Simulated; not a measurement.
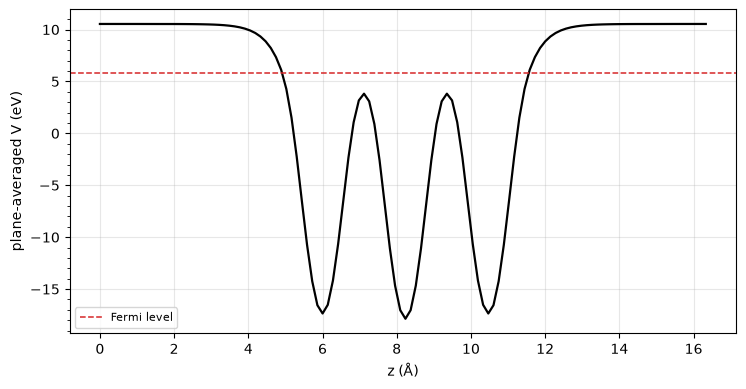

Mo (slab). Plane average of the electrostatic potential (local pseudopotential plus Hartree) felt by an electron across the slab.

Not relaxed (largest force 0.6 eV/Å); computed without spin polarisation.

Computed with DFT PBE, scalar-relativistic, plane waves, PAW.

Core electrons are frozen (PAW), and the valence fields are smoothed inside the atomic spheres.

**Read off the work function of this surface.**

The potential is flat in the vacuum, 4.72 eV above the Fermi level; this is the work function, the same on both faces.

**How thick is the slab, and how wide the vacuum?**

The outermost nuclei are 4.5 Å apart, in 3 atomic planes; the rest of the cell's height, 12.0 Å, is vacuum.

A run of the PBE single point behind this (3 atoms in its input) took 3.9 s (wall time) on 4 threads of Arm Neoverse V2, with a peak memory of 0.49 GiB. The host was shared with other jobs. The program was a development build.
